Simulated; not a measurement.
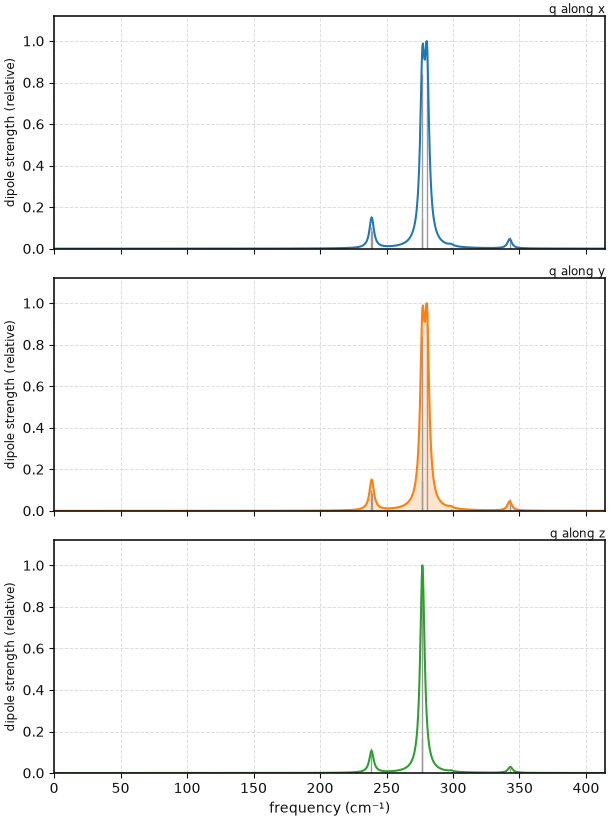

The figure shows the polar optical modes, transverse and longitudinal, for each direction of approach to the zone centre for Mo₃WSe₈, space group P-6m2 (No. 187) (cell built by us, not taken from a database). Lines are broadened by Lorentzians of 4 cm⁻¹ full width; each panel is scaled to its strongest line.

Starting cell:
```xyz
12
Lattice="3.3206 0.0000 0.0000 -1.6603 2.8757 0.0000 0.0000 0.0000 30.3336" Properties=species:S:1:pos:R:3 pbc="T T T"
Mo    1.6603    0.9586   15.1668
Mo    0.0000    1.9172   22.7363
Mo    0.0000    1.9172    7.5973
W     1.6603    0.9586    0.0000
Se    0.0000    1.9172    1.6783
Se    0.0000    1.9172   16.8356
Se    1.6603    0.9586   24.4051
Se    1.6603    0.9586    9.2661
Se    0.0000    1.9172   28.6553
Se    0.0000    1.9172   13.4979
Se    1.6603    0.9586   21.0675
Se    1.6603    0.9586    5.9284
```

Method: optical phonons of an insulator on the approach to the zone centre along x, y and z with the field of polar modes, imaginary frequencies are negative; plane waves with PAW datasets. Level: PBE, no spin polarisation.

- wave cutoff: 420 eV
- k mesh: 12×12×1
- occupations: fixed
- pressure: 0 GPa

Question: Where do the polar lines stronger than 2 % of the strongest lie for each direction?

Answer: Along x the polar lines lie at 238.7, 239.0, 277.0, 277.0, 280.4, 342.6 cm⁻¹; along y the polar lines lie at 238.7, 239.0, 277.0, 277.0, 280.4, 342.6 cm⁻¹; along z the polar lines lie at 238.7, 277.0, 277.0, 343.1 cm⁻¹.

The PBE phonon run behind this needed 33 min of wall time on 4 threads of Intel Xeon at 2.5 GHz (Skylake/Cascade Lake), with a peak memory of 5.3 GiB. The command was `dft run input.yaml --threads 4 --pin off --max-ram 8192MiB --backend cpu --events-out ev --progress --plain --runs-dir out`. The host was shared, and the program was a development build.
